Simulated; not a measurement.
# How much does Cu in Al(100), 2x2 scatter?, part 2 of 3

How strong a scatterer is Cu in Al(100), 2x2, and does relaxation matter?

unnamed code; plane-wave DFT, PBE, PAW files; ballistic transport by layer matching (Landauer), zero bias; PAW set soft_1 (the session's first sound run).

So far, resistivity per at.% scaled from this dense plane, with the factor 3/4 for isotropic scattering (µΩ cm): step 3 (resistance at ideal sites) 1.41.

### Step 4. Relaxing the neighbours

The neighbours of the defect are let go while the lead's layers stay on their sites, since a lead must repeat to 0.01 Å.

This step: plane-wave DFT, PBE, PAW files; relaxation with the lead's layers held; PAW set soft_1.

input.yaml

```yaml
crystal:
  lattice:
    - [5.7246940741, 0.0, 0.0]
    - [0.0, 5.7246940741, 0.0]
    - [0.0, 0.0, 24.28782]
  atoms:
    - { symbol: Al, position: [0.0, 0.0, 0.0416666667] }
    - { symbol: Al, position: [0.0, 0.5, 0.0416666667] }
    - { symbol: Al, position: [0.5, 0.0, 0.0416666667] }
    - { symbol: Al, position: [0.5, 0.5, 0.0416666667] }
    - { symbol: Al, position: [0.25, 0.25, 0.125] }
    - { symbol: Al, position: [0.25, 0.75, 0.125] }
    - { symbol: Al, position: [0.75, 0.25, 0.125] }
    - { symbol: Al, position: [0.75, 0.75, 0.125] }
    - { symbol: Al, position: [0.0, 0.0, 0.2083333333] }
    - { symbol: Al, position: [0.0, 0.5, 0.2083333333] }
    - { symbol: Al, position: [0.5, 0.0, 0.2083333333] }
    - { symbol: Al, position: [0.5, 0.5, 0.2083333333] }
    - { symbol: Al, position: [0.25, 0.25, 0.2916666667] }
    - { symbol: Al, position: [0.25, 0.75, 0.2916666667] }
    - { symbol: Al, position: [0.75, 0.25, 0.2916666667] }
    - { symbol: Al, position: [0.75, 0.75, 0.2916666667] }
    - { symbol: Al, position: [0.0, 0.0, 0.375] }
    - { symbol: Al, position: [0.0, 0.5, 0.375] }
    - { symbol: Al, position: [0.5, 0.0, 0.375] }
    - { symbol: Al, position: [0.5, 0.5, 0.375] }
    - { symbol: Al, position: [0.25, 0.25, 0.4583333333] }
    - { symbol: Al, position: [0.25, 0.75, 0.4583333333] }
    - { symbol: Al, position: [0.75, 0.25, 0.4583333333] }
    - { symbol: Al, position: [0.75, 0.75, 0.4583333333] }
    - { symbol: Cu, position: [0.0, 0.0, 0.5416666667] }
    - { symbol: Al, position: [0.0, 0.5, 0.5416666667] }
    - { symbol: Al, position: [0.5, 0.0, 0.5416666667] }
    - { symbol: Al, position: [0.5, 0.5, 0.5416666667] }
    - { symbol: Al, position: [0.25, 0.25, 0.625] }
    - { symbol: Al, position: [0.25, 0.75, 0.625] }
    - { symbol: Al, position: [0.75, 0.25, 0.625] }
    - { symbol: Al, position: [0.75, 0.75, 0.625] }
    - { symbol: Al, position: [0.0, 0.0, 0.7083333333] }
    - { symbol: Al, position: [0.0, 0.5, 0.7083333333] }
    - { symbol: Al, position: [0.5, 0.0, 0.7083333333] }
    - { symbol: Al, position: [0.5, 0.5, 0.7083333333] }
    - { symbol: Al, position: [0.25, 0.25, 0.7916666667] }
    - { symbol: Al, position: [0.25, 0.75, 0.7916666667] }
    - { symbol: Al, position: [0.75, 0.25, 0.7916666667] }
    - { symbol: Al, position: [0.75, 0.75, 0.7916666667] }
    - { symbol: Al, position: [0.0, 0.0, 0.875] }
    - { symbol: Al, position: [0.0, 0.5, 0.875] }
    - { symbol: Al, position: [0.5, 0.0, 0.875] }
    - { symbol: Al, position: [0.5, 0.5, 0.875] }
    - { symbol: Al, position: [0.25, 0.25, 0.9583333333] }
    - { symbol: Al, position: [0.25, 0.75, 0.9583333333] }
    - { symbol: Al, position: [0.75, 0.25, 0.9583333333] }
    - { symbol: Al, position: [0.75, 0.75, 0.9583333333] }
kpoints:
  mp_grid: { grid: [4, 4, 1] }
hamiltonian:
  xc: pbe
  pseudopotentials: { kind: paw, paw: { folder: soft_1 } }
scf:
  occupations: { method: fermi_dirac, width: 0.1 }
relax:
  f_tol: 0.03
  max_steps: 40
  constraints:
    - { sites: [0, 1, 2, 3, 4, 5, 6, 7, 8, 9, 10, 11, 36, 37, 38, 39, 40, 41, 42, 43, 44, 45, 46, 47] }
```

On the command line:

```
$ dft run input.yaml --threads 4 --pin off --max-ram 15360MiB --backend cpu --events-out ev --progress --plain --runs-dir out
```

Numbers of over 12 decimals in the logs are rounded to 6 here.

Log:

```text
Warning: crystal.symmetry: narrowed to the stabiliser of the relax constraints — unitary ops 16 → 8; lowered at sites 12, 13, 14, 15, 36, 37, 38, 39 (the operations that carried what is held of a site onto what its image site leaves free; the constrained walk keeps no symmetry that its constraints do not admit)
[...]
Crystal: 48 atoms, lattice volume = 795.963 Å³
Basis set: ecut = 420 eV, 15629 PW (Γ), exchange–correlation on 80×80×360 points (8 copies of the dense FFT grid, shifted against one another)
Bands: 128, of which v1, the nominal top of the filled ones, is band 80 counted from 1 (79 counted from 0)
Symmetry: 8 space group operations
k-points: 6 of 16
[...]
SCF iter   1: F=—  HF=-31942.596056 eV  |F-HF|=—  |Δ(HF+E_count)|=         —  Δρ=3.56e-1  dr2=2.75e3  ethr=3.10e-3  ⟨swp⟩=6.7  Hψ=3678  notcnv=0  defer=15
[...]
SCF iter  13: F=-31887.830226 eV  HF=-31887.830226 eV  |F-HF|=5.31e-7  |Δ(HF+E_count)|=   1.93e-5  Δρ=4.22e-6  dr2=5.59e-7  ethr=1.41e-8  ⟨swp⟩=5.7  Hψ=3041  notcnv=0
SCF 1 converged in 13 iterations: F = -31887.830226 eV  dr2 = 5.59e-7
[...]
relax step   1: F+E_penalty+E_count = -31887.83022582 eV  Δ(F+E_penalty+E_count) = +0.000e0 eV  max|allowed force component| = 1.226e-1 eV/Å  Δτ_max = 0.0000 Å  (13 SCF iters, dr2 threshold 2.25e-5 eV, accepted)
[...]
iter 1 solved again at ethr=2.40e-4 eV; its pass at ethr=3.10e-3 eV (dr2=3.83e-1 eV) is discarded
SCF iter   1: F=—  HF=-31887.885853 eV  |F-HF|=—  |Δ(HF+E_count)|=         —  Δρ=1.74e-3  dr2=4.47e-1  ethr=2.40e-4  ⟨swp⟩=1.0  Hψ=2495  notcnv=0  defer=78
eigensolver tolerance schedule calibrated: the retry pair's looser diagonalisation under-reported the residual by θ = 0.14 (0.13/decade); ethr = c·dr2/N_el runs at the constant in force after the calibration composes with the one it found (an armed cap, an earlier calibration), c = 6.1e-2
[...]
SCF iter   2: F=—  HF=-31887.870205 eV  |F-HF|=—  |Δ(HF+E_count)|=   1.56e-2  Δρ=9.88e-4  dr2=1.58e-1  ethr=1.71e-4  ⟨swp⟩=1.0  Hψ=689  notcnv=0  defer=78
[...]
SCF iter   6: F=-31887.862654 eV  HF=-31887.862654 eV  |F-HF|=5.33e-7  |Δ(HF+E_count)|=   1.08e-6  Δρ=5.58e-6  dr2=4.84e-7  ethr=3.58e-10  ⟨swp⟩=3.5  Hψ=2300  notcnv=0
SCF 2 converged in 6 iterations: F = -31887.862654 eV  dr2 = 4.84e-7
relax step   2: F+E_penalty+E_count = -31887.86265357 eV  Δ(F+E_penalty+E_count) = -3.243e-2 eV  max|allowed force component| = 2.352e-2 eV/Å  Δτ_max = 0.0640 Å  (6 SCF iters, dr2 threshold 9.39e-7 eV, accepted)
[...]
SCF iter   6: F=-31887.862654 eV  HF=-31887.862654 eV  |F-HF|=2.18e-11  |Δ(HF+E_count)|=  3.64e-11  Δρ=4.81e-8  dr2=2.95e-11  ethr=1.00e-12  ⟨swp⟩=1.0  Hψ=1485  notcnv=0
SCF 3 converged in 6 iterations: F = -31887.862654 eV  dr2 = 2.95e-11
relax step   3: F+E_penalty+E_count = -31887.86265400 eV  Δ(F+E_penalty+E_count) = -4.270e-7 eV  max|allowed force component| = 2.347e-2 eV/Å  Δτ_max = 0.0000 Å  (6 SCF iters, accepted)
NSCF: frozen V_eff on 6 k-points
the search or the solves at the SCF's close seem to have found levels that the self-consistency loop had missed (the run counts 3). By its estimate they hold under 1e-12 electrons; where the run keeps them, the occupations were computed again with them
SCF converged after 6 iterations
Free energy (F): -31887.862654 eV
[...]
Internal energy: -31887.072836 eV  (E = F + TS)
E sigma→0 (E₀):  -31887.467745 eV
Entropy (-TS):   -0.789818 eV (-16.455 meV/atom)
Fermi energy:    7.871248 eV
[...]
--- Forces (eV/Å), atoms counted from 1 ---
  atom   1  Al     0.00000000     0.00000000     0.01315935
  atom   2  Al    -0.00000000     0.00000000     0.01320603
  atom   3  Al     0.00000000     0.00000000     0.01320603
  atom   4  Al     0.00000000     0.00000000     0.01305864
  atom   5  Al    -0.03423479    -0.03423479     0.01106469
  atom   6  Al    -0.03423479     0.03423479     0.01106469
  atom   7  Al     0.03423479    -0.03423479     0.01106469
  atom   8  Al     0.03423479     0.03423479     0.01106469
  atom   9  Al     0.00000000     0.00000000     0.03447344
  atom  10  Al    -0.00000000     0.00000000     0.07735381
  atom  11  Al    -0.00000000     0.00000000     0.07735381
  atom  12  Al     0.00000000     0.00000000     0.08777586
  atom  13  Al     0.00872859     0.00872859    -0.01550964
  atom  14  Al     0.00872859    -0.00872859    -0.01550964
  atom  15  Al    -0.00872859     0.00872859    -0.01550964
  atom  16  Al    -0.00872859    -0.00872859    -0.01550964
  atom  17  Al     0.00000000     0.00000000    -0.02346572
  atom  18  Al    -0.00000000     0.00000000    -0.00008833
  atom  19  Al    -0.00000000     0.00000000    -0.00008833
  atom  20  Al     0.00000000     0.00000000     0.00966583
  atom  21  Al    -0.00145405    -0.00145405    -0.01744729
  atom  22  Al    -0.00145405     0.00145405    -0.01744729
  atom  23  Al     0.00145405    -0.00145405    -0.01744729
  atom  24  Al     0.00145405     0.00145405    -0.01744729
  atom  25  Cu     0.00000000     0.00000000     0.00275305
  atom  26  Al     0.00000000     0.00000000     0.00740962
  atom  27  Al    -0.00000000     0.00000000     0.00740962
  atom  28  Al    -0.00000000     0.00000000     0.00817358
  atom  29  Al     0.00008652     0.00008652     0.01199476
  atom  30  Al     0.00008652    -0.00008652     0.01199476
  atom  31  Al    -0.00008652     0.00008652     0.01199476
  atom  32  Al    -0.00008652    -0.00008652     0.01199476
  atom  33  Al    -0.00000000     0.00000000     0.02025881
  atom  34  Al    -0.00000000     0.00000000    -0.00254586
  atom  35  Al     0.00000000     0.00000000    -0.00254586
  atom  36  Al    -0.00000000     0.00000000    -0.01193354
  atom  37  Al     0.00911126     0.00911126    -0.07066340
  atom  38  Al     0.00911126    -0.00911126    -0.07066340
  atom  39  Al    -0.00911126     0.00911126    -0.07066340
  atom  40  Al    -0.00911126    -0.00911126    -0.07066340
  atom  41  Al     0.00000000     0.00000000     0.04507567
  atom  42  Al    -0.00000000     0.00000000     0.00163033
  atom  43  Al     0.00000000     0.00000000     0.00163033
  atom  44  Al    -0.00000000     0.00000000    -0.01088049
  atom  45  Al    -0.03425456    -0.03425456    -0.01495047
  atom  46  Al    -0.03425456     0.03425456    -0.01495047
  atom  47  Al     0.03425456    -0.03425456    -0.01495047
  atom  48  Al     0.03425456     0.03425456    -0.01495047
  max |Σ_I F_I| component: 2.78e-7 eV/Å
--- Band table (eV; the first three rows and the last of 6) ---
  k-point 0: bands = [... 76 lower, 7.1915, 7.1915, 7.2507, 7.2968, 7.3353, 7.3375, 7.3481, 7.3481, ... 44 higher]
  k-point 1: bands = [... 76 lower, 7.5521, 7.5938, 7.6452, 7.6558, 7.6623, 7.6961, 7.7866, 8.2571, ... 44 higher]
  k-point 2: bands = [... 76 lower, 7.6308, 7.6847, 7.6969, 7.7282, 7.8529, 8.3033, 8.3415, 8.3446, ... 44 higher]
  k-point 5: bands = [... 76 lower, 8.2146, 8.2806, 8.2806, 8.3051, 8.3442, 8.8103, 8.8155, 8.8155, ... 44 higher]
--- Relaxed structure (3 steps of the walk, 3 accepted, 0 SCFs on fresh bases) ---
  F+E_penalty+E_count = -31887.86265400 eV   max|allowed force component| = 2.347e-2 eV/Å
  atoms:
    - { symbol: Al, position: [0.0, 0.0, 0.041667] }
    - { symbol: Al, position: [0.0, 0.500000, 0.041667] }
    - { symbol: Al, position: [0.500000, 0.0, 0.041667] }
    - { symbol: Al, position: [0.500000, 0.500000, 0.041667] }
    - { symbol: Al, position: [0.250000, 0.250000, 0.125000] }
    - { symbol: Al, position: [0.250000, 0.750000, 0.125000] }
    - { symbol: Al, position: [0.750000, 0.250000, 0.125000] }
    - { symbol: Al, position: [0.750000, 0.750000, 0.125000] }
    - { symbol: Al, position: [0.0, 0.0, 0.208333] }
    - { symbol: Al, position: [0.0, 0.500000, 0.208333] }
    - { symbol: Al, position: [0.500000, 0.0, 0.208333] }
    - { symbol: Al, position: [0.500000, 0.500000, 0.208333] }
    - { symbol: Al, position: [0.250020, 0.250020, 0.293133] }
    - { symbol: Al, position: [0.250020, 0.749980, 0.293133] }
    - { symbol: Al, position: [0.749980, 0.250020, 0.293133] }
    - { symbol: Al, position: [0.749980, 0.749980, 0.293133] }
    - { symbol: Al, position: [0, 0.0, 0.376380] }
    - { symbol: Al, position: [0, 0.500000, 0.377042] }
    - { symbol: Al, position: [0.500000, 0.0, 0.377042] }
    - { symbol: Al, position: [0.500000, 0.500000, 0.377316] }
    - { symbol: Al, position: [0.247492, 0.247492, 0.460830] }
    - { symbol: Al, position: [0.247492, 0.752508, 0.460830] }
    - { symbol: Al, position: [0.752508, 0.247492, 0.460830] }
    - { symbol: Al, position: [0.752508, 0.752508, 0.460830] }
    - { symbol: Cu, position: [0, 0.0, 0.542259] }
    - { symbol: Al, position: [0, 0.500000, 0.542259] }
    - { symbol: Al, position: [0.500000, 0.0, 0.542259] }
    - { symbol: Al, position: [0.500000, 0.500000, 0.542259] }
    - { symbol: Al, position: [0.247493, 0.247493, 0.623717] }
    - { symbol: Al, position: [0.247493, 0.752507, 0.623717] }
    - { symbol: Al, position: [0.752507, 0.247493, 0.623717] }
    - { symbol: Al, position: [0.752507, 0.752507, 0.623717] }
    - { symbol: Al, position: [0, 0.0, 0.708258] }
    - { symbol: Al, position: [0, 0.500000, 0.707598] }
    - { symbol: Al, position: [0.500000, 0.0, 0.707598] }
    - { symbol: Al, position: [0.500000, 0.500000, 0.707327] }
    - { symbol: Al, position: [0.250000, 0.250000, 0.791667] }
    - { symbol: Al, position: [0.250000, 0.750000, 0.791667] }
    - { symbol: Al, position: [0.750000, 0.250000, 0.791667] }
    - { symbol: Al, position: [0.750000, 0.750000, 0.791667] }
    - { symbol: Al, position: [0.0, 0.0, 0.875000] }
    - { symbol: Al, position: [0.0, 0.500000, 0.875000] }
    - { symbol: Al, position: [0.500000, 0.0, 0.875000] }
    - { symbol: Al, position: [0.500000, 0.500000, 0.875000] }
    - { symbol: Al, position: [0.250000, 0.250000, 0.958333] }
    - { symbol: Al, position: [0.250000, 0.750000, 0.958333] }
    - { symbol: Al, position: [0.750000, 0.250000, 0.958333] }
    - { symbol: Al, position: [0.750000, 0.750000, 0.958333] }
```

It took 45 s on 4 threads of Intel Xeon Platinum 8488C (Sapphire Rapids), shared host; peak memory 2.2 GiB; 2.8 min of CPU time.

Step by step:

```tsv
step	energy less that of the first step (eV)	largest force component (eV/Å)
1	0.0000	0.1226
2	-0.0324	0.0235
3	-0.0324	0.0235
```

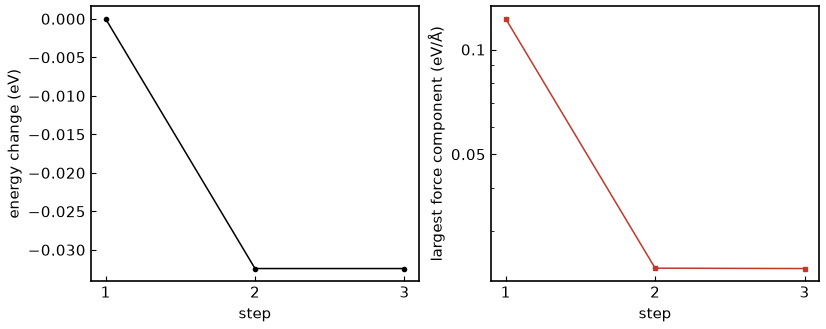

Energy and largest force along the relaxation.

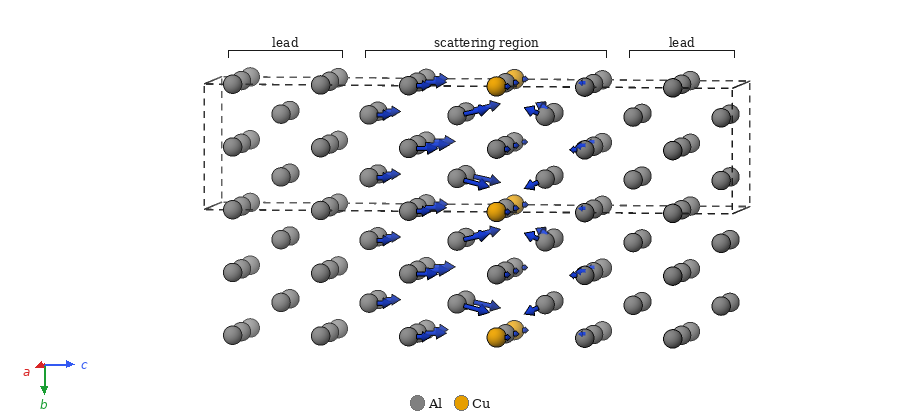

Displacements in the relaxation, exaggerated; the longest in the cell stands for 0.06 Å. 1×2×1 cells are drawn. Some periodic images of atoms are drawn too.

The atoms that moved most (Å):

```tsv
atom	dx	dy	dz	length
Al21	-0.014	-0.014	0.061	0.064
Al22	-0.014	0.014	0.061	0.064
Al23	0.014	-0.014	0.061	0.064
Al24	0.014	0.014	0.061	0.064
Al20	0.000	0.000	0.056	0.056
Al18	0.000	0.000	0.050	0.050
Al19	0.000	0.000	0.050	0.050
Al30	-0.014	0.014	-0.031	0.037
```

Numbers from this step:

```
free energy             : -31887.8627 eV
energy at zero smearing : -31887.4677 eV
Fermi energy            : 7.871 eV
```

The largest force component on a free atom ends at 0.023 eV/Å, under the tolerance of 0.03, after 3 steps.

(Part 2 of 3 ends here.)

[Logs are printed without paths, hosts, clocks, repeated set-up lines and the standing remarks that a program may print on its own settings, such as how far it seeks lower states.]

[Hosts, paths, dates, database ids (printed as entryN), source tags and the programs' standing remarks are cut or masked in the printed files.]
